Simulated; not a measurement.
**Two runs on MoSe**

System: MoSe (2 atoms in the cell).
Method of run 1: Kohn-Sham DFT of a periodic cell, RPBE with D3(BJ), built-in PAW, no spin polarisation.

The structure was made by a generator; it need not be a known phase. Text and figures count atoms from 1; the logs count them from 0 in places.

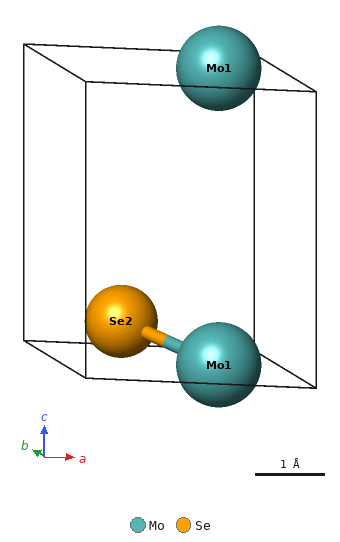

Figure 1. The input geometry (ball-and-stick view of the cell of the calculation, seen slightly off an axis; atoms are numbered from 1 in the order of the input). Near neighbours in the crystal (not all of them lie inside the picture): Mo has 3 Se at 2.04 Å; Se has 3 Mo at 2.04 Å.

The input, run 1:
```yaml
crystal:
  lattice:
    - [3.47066859, 0.0, 0.0]
    - [-1.7353343, 3.00568717, 0.0]
    - [0.0, 0.0, 4.37279534]
  atoms:
    - { symbol: Mo, position: [0.66666667, 0.33333333, 0.02544455] }
    - { symbol: Se, position: [0.33333333, 0.66666667, 0.11843047] }
hamiltonian:
  xc: rpbe
  pseudopotentials: { kind: paw }
  dispersion: d3bj
kpoints:
  mp_grid: { grid: [9, 9, 6] }
scf:
  occupations: { method: fermi_dirac, width: 0.05 }
output:
  forces: true
  stress: true
  eigenvalues: true
relax:
  f_tol: 0.01
  max_steps: 40
  cell: { stress_tol: 0.05 }
```

Command:
```bash
dft run input.yaml --threads 2 --pin off --max-ram 5632MiB --backend cpu --events-out ev --progress --plain --runs-dir out
```

Hardware: 2 threads of Intel Xeon @ 2.50GHz (Skylake/Cascade Lake), 189 GiB of memory available, shared host.

Output, shortened to warnings, some set-up lines, iterations and results (run 1):
```
Basis set: ecut = 420 eV, 885 PW (Γ), exchange–correlation on 48×48×60 points (8 copies of the dense FFT grid, shifted against one another)
Symmetry: 6 space group operations
k-points: 62 of 486 (time reversal used)
Initial density: superposition of atomic densities (neutral atoms: chi_scale 0, normalization atom), corrected by the library's trained network
[...]
SCF iter   1: F=—  HF=-10436.345625 eV  |F-HF|=—  |Δ(HF+E_count)|=         —  Δρ=7.33e-3  dr2=2.56e-2  ethr=1.77e-3  ⟨swp⟩=6.0  Hψ=5945  notcnv=0
SCF iter   2: F=—  HF=-10436.355834 eV  |F-HF|=—  |Δ(HF+E_count)|=   1.02e-2  Δρ=4.28e-3  dr2=6.66e-3  ethr=8.52e-5  ⟨swp⟩=2.0  Hψ=2790  notcnv=0
SCF iter   3: F=—  HF=-10436.354906 eV  |F-HF|=—  |Δ(HF+E_count)|=   9.28e-4  Δρ=1.21e-3  dr2=9.01e-4  ethr=2.22e-5  ⟨swp⟩=2.0  Hψ=2294  notcnv=0
SCF iter   4: F=—  HF=-10436.355023 eV  |F-HF|=—  |Δ(HF+E_count)|=   1.18e-4  Δρ=3.86e-4  dr2=1.37e-4  ethr=3.00e-6  ⟨swp⟩=3.0  Hψ=2127  notcnv=0
SCF iter   5: F=—  HF=-10436.355057 eV  |F-HF|=—  |Δ(HF+E_count)|=   3.39e-5  Δρ=8.52e-5  dr2=2.84e-6  ethr=4.57e-7  ⟨swp⟩=2.0  Hψ=1552  notcnv=0
[... 126 lines ...]
SCF iter   5: F=-10444.502184 eV  HF=-10444.502184 eV  |F-HF|=0.00e0  |Δ(HF+E_count)|=    0.00e0  Δρ=2.58e-8  dr2=1.44e-13  ethr=1.00e-12  ⟨swp⟩=1.0  Hψ=1178  notcnv=0
SCF iter   6: F=-10444.502184 eV  HF=-10444.502184 eV  |F-HF|=1.82e-12  |Δ(HF+E_count)|=    0.00e0  Δρ=1.58e-8  dr2=4.88e-14  ethr=1.00e-12  ⟨swp⟩=1.0  Hψ=1178  notcnv=0
SCF iter   7: F=-10444.502184 eV  HF=-10444.502184 eV  |F-HF|=0.00e0  |Δ(HF+E_count)|=  3.64e-12  Δρ=8.13e-9  dr2=1.13e-14  ethr=1.00e-12  ⟨swp⟩=2.3  Hψ=3501  notcnv=0
SCF 16 converged in 7 iterations: F = -10444.502184 eV  dr2 = 1.13e-14
relax step  16: F+E_penalty+E_count = -10444.50218380 eV  Δ(F+E_penalty+E_count) = +2.174e-6 eV  max|allowed force component| = 5.993e-5 eV/Å  Δτ_max = 0.0000 Å  P = -0.000 …
basis re-selected at this cell: Δ(F+E_penalty+E_count) = +2.174e-6 eV, ΔP = +0.000 GPa vs the last step (what re-selecting the basis moved, of the pressure what is left beyond the Pulay correction that the steps carried, after the strain that the cell walked since its last selection, with what the …
SCF converged after 7 iterations
Free energy (F): -10444.502184 eV
Harris-Foulkes:  -10444.502184 eV  (|F-HF|=0.00e0)
Internal energy: -10444.488015 eV  (E = F + TS)
E sigma→0 (E₀):  -10444.495099 eV
Entropy (-TS):   -0.014169 eV (-7.084 meV/atom)
Fermi energy:    22.389332 eV
--- Per-component energies (eV) ---
  E_band       = -232.618485
  E_kinetic    = 574.702126
  E_local      = -2408.502520  (includes V_loc(G=0)·N_el)
  E_nonlocal   = -451.636543
  E_hartree    = 1156.218740
  E_xc         = -293.142402
  E_vxc        = -334.351352  (∫ρ·V_xc dr)
  E_paw        = -5127.030435  (= ΣΔE_a)
  E_vpaw       = 74.732882  (= ΣTr[D̂ρ^β])
  E_aug_tail   = -0.000559  (compensation charges beyond the density's cutoff)
  E_ewald      = -3887.250978
  E_disp       = -7.479762  (pairwise vdW)
  E_core_change = -0.365682  (= ΣΔE_core)
  E_smearing   = -0.014169  (= −TS)
  E_closure    = -0.000000  (closes the sum)
  Σ components = -10444.502184   (vs F -10444.502184, Δ=0.00e0)
--- Forces (eV/Å), atoms counted from 1 ---
  atom   1  Mo    -0.00000000    -0.00000000    -0.00005990
  atom   2  Se    -0.00000000     0.00000000     0.00005996
  max |Σ_I F_I| component: 5.85e-8 eV/Å
--- Stress (GPa, compression-positive) ---
       -0.000581       0.000000       0.000000
        0.000000      -0.000581      -0.000000
        0.000000      -0.000000       0.000108
  P = ⅓ Tr σ = -0.0004 GPa (-0.004 kbar)
--- Relaxed structure (14 steps of the walk, 13 accepted, 2 SCFs on fresh bases) ---
  F+E_penalty+E_count = -10444.50218380 eV   max|allowed force component| = 5.993e-5 eV/Å   (the final SCF, on the basis selected at the relaxed cell)
  cell:  # Å, volume = 27.4991 Å³
    - [2.9381541700397933, 2.443829067517761e-9, 6.946979004274519e-17]
    - [-1.4690770871363148, 2.5445161502677296, 3.4734895038052794e-17]
    - [8.752698964242016e-17, 1.010674622569541e-16, 3.678223444183918]
  atoms:
    - { symbol: Mo, position: [0.6666666666666666, 0.3333333333333333, -0.17806200289179155] }
[...]
```

For run 2 the input was changed thus:
```diff
-  xc: rpbe
+  xc: pbesol
```

Predict how the results change.

The total energies belong to different methods, so their difference says nothing on which is more stable or more accurate. The volume per atom goes from 13.75 to 15.45 Å³. The functional changes from RPBE to PBEsol. The SCF takes 108 iterations over all geometry steps against 104.

Output, shortened to warnings, some set-up lines, iterations and results (run 2):
```
WARN: dispersion: an atom stands within reach of a switch of its C6 between two reference coordination numbers of its element: through that C6 alone, e_disp changes by 0.025 eV or more while the distances to its neighbours run over a stretch of 0.05 Å that contains this geometry (sites counted from 0 in the run's list of atoms or, in a supercell that it derives, in that cell's: here a list of 2) …
Basis set: ecut = 420 eV, 885 PW (Γ), exchange–correlation on 48×48×60 points (8 copies of the dense FFT grid, shifted against one another)
Symmetry: 6 space group operations
k-points: 62 of 486 (time reversal used)
Initial density: superposition of atomic densities (neutral atoms: chi_scale 0, normalization atom), corrected by the library's trained network
[...]
SCF iter   1: F=—  HF=-10316.344452 eV  |F-HF|=—  |Δ(HF+E_count)|=         —  Δρ=7.46e-3  dr2=4.73e-2  ethr=1.77e-3  ⟨swp⟩=6.0  Hψ=5897  notcnv=0
SCF iter   2: F=—  HF=-10316.348157 eV  |F-HF|=—  |Δ(HF+E_count)|=   3.70e-3  Δρ=3.86e-3  dr2=5.97e-3  ethr=1.58e-4  ⟨swp⟩=2.0  Hψ=2228  notcnv=0
SCF iter   3: F=—  HF=-10316.348226 eV  |F-HF|=—  |Δ(HF+E_count)|=   6.87e-5  Δρ=1.92e-3  dr2=2.47e-3  ethr=1.99e-5  ⟨swp⟩=2.0  Hψ=2013  notcnv=0
SCF iter   4: F=—  HF=-10316.347628 eV  |F-HF|=—  |Δ(HF+E_count)|=   5.98e-4  Δρ=5.51e-4  dr2=2.96e-4  ethr=8.23e-6  ⟨swp⟩=2.2  Hψ=1433  notcnv=0
SCF iter   5: F=—  HF=-10316.347572 eV  |F-HF|=—  |Δ(HF+E_count)|=   5.51e-5  Δρ=1.77e-4  dr2=1.68e-5  ethr=9.88e-7  ⟨swp⟩=2.0  Hψ=1418  notcnv=0
[... 132 lines ...]
SCF iter   4: F=—  HF=-10322.829706 eV  |F-HF|=—  |Δ(HF+E_count)|=   7.71e-8  Δρ=3.98e-6  dr2=9.15e-10  ethr=1.35e-10  ⟨swp⟩=2.6  Hψ=2107  notcnv=0
SCF iter   5: F=-10322.829706 eV  HF=-10322.829706 eV  |F-HF|=3.64e-12  |Δ(HF+E_count)|=  9.55e-10  Δρ=2.45e-7  dr2=6.82e-12  ethr=3.05e-12  ⟨swp⟩=2.0  Hψ=2008  notcnv=0
SCF iter   6: F=-10322.829706 eV  HF=-10322.829706 eV  |F-HF|=1.82e-12  |Δ(HF+E_count)|=    0.00e0  Δρ=4.50e-8  dr2=7.51e-13  ethr=1.00e-12  ⟨swp⟩=4.0  Hψ=4809  notcnv=0
SCF 17 converged in 6 iterations: F = -10322.829706 eV  dr2 = 7.51e-13
relax step  17: F+E_penalty+E_count = -10322.82970580 eV  Δ(F+E_penalty+E_count) = +1.549e-3 eV  max|allowed force component| = 6.654e-5 eV/Å  Δτ_max = 0.0000 Å  P = -0.040 …
basis re-selected at this cell: Δ(F+E_penalty+E_count) = +1.549e-3 eV, ΔP = -0.041 GPa vs the last step (what re-selecting the basis moved, of the pressure what is left beyond the Pulay correction that the steps carried, after the strain that the cell walked since its last selection, with what the …
SCF converged after 6 iterations
Free energy (F): -10322.829706 eV
Harris-Foulkes:  -10322.829706 eV  (|F-HF|=1.82e-12)
Internal energy: -10322.815626 eV  (E = F + TS)
E sigma→0 (E₀):  -10322.822666 eV
Entropy (-TS):   -0.014080 eV (-7.040 meV/atom)
Fermi energy:    19.498680 eV
--- Per-component energies (eV) ---
  E_band       = -317.449040
  E_kinetic    = 566.653986
  E_local      = -2654.348716  (includes V_loc(G=0)·N_el)
  E_nonlocal   = -444.468648
  E_hartree    = 1237.425285
  E_xc         = -288.036523
  E_vxc        = -329.739247  (∫ρ·V_xc dr)
  E_paw        = -5013.749393  (= ΣΔE_a)
  E_vpaw       = 69.603586  (= ΣTr[D̂ρ^β])
  E_aug_tail   = -0.000549  (compensation charges beyond the density's cutoff)
  E_ewald      = -3726.312197
  E_disp       = -1.196620  (pairwise vdW)
  E_core_change = 1.217750  (= ΣΔE_core)
  E_smearing   = -0.014080  (= −TS)
  E_closure    = 0.000000  (closes the sum)
  Σ components = -10322.829706   (vs F -10322.829706, Δ=0.00e0)
--- Forces (eV/Å), atoms counted from 1 ---
  atom   1  Mo     0.00000000     0.00000000     0.00006644
  atom   2  Se     0.00000000     0.00000000    -0.00006665
  max |Σ_I F_I| component: 2.10e-7 eV/Å
--- Stress (GPa, compression-positive) ---
       -0.041189       0.000000      -0.000000
        0.000000      -0.041189       0.000000
       -0.000000       0.000000      -0.036808
  P = ⅓ Tr σ = -0.0397 GPa (-0.397 kbar)
--- Relaxed structure (16 steps of the walk, 16 accepted, 1 SCFs on fresh bases) ---
  F+E_penalty+E_count = -10322.82970580 eV   max|allowed force component| = 6.654e-5 eV/Å   (the final SCF, on the basis selected at the relaxed cell)
  cell:  # Å, volume = 30.8980 Å³
    - [3.1341422232838423, 2.6068434290112808e-9, 5.925161518940091e-17]
    - [-1.567071113899514, 2.7142467831338264, 2.9625807608927187e-17]
[...]
```

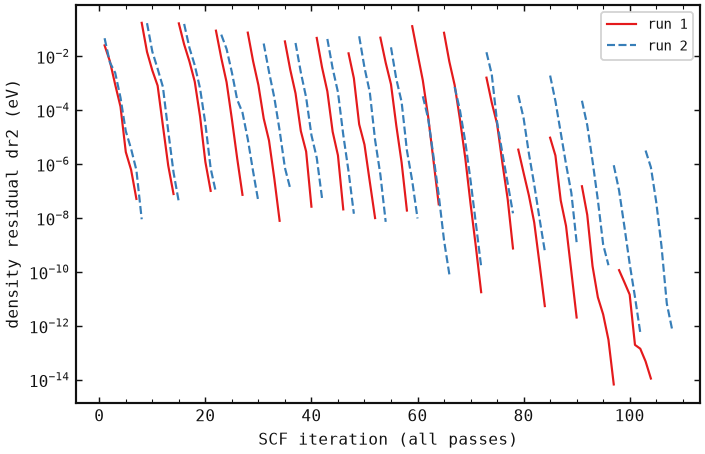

Figure 2. Convergence of the two runs: density residual dr2 against the SCF iteration. A break in a curve parts two SCF passes. Run 1 takes 104 iterations in all, and run 2 takes 108.

The two runs side by side:

| quantity | run 1 | run 2 |
| --- | --- | --- |
| outcome | converged | converged |
| free energy per atom (eV) | −5222.2511 | −5161.4149 |
| energy per atom, smearing taken to zero (eV) | −5222.2475 | −5161.4113 |
| gap on the mesh (eV) | 0.00 | 0.00 |
| pressure (GPa) | 0.00 | −0.04 |
| volume per atom (Å³) | 13.75 | 15.45 |
| largest force (eV/Å) | 0.000 | 0.000 |
| SCF iterations | 104 | 108 |
| irreducible k-points | 62 | 62 |
| wall time (shared host) | 88 s | 89 s |

For run 1: Points of doubt noted for this run: forces on files of another functional.
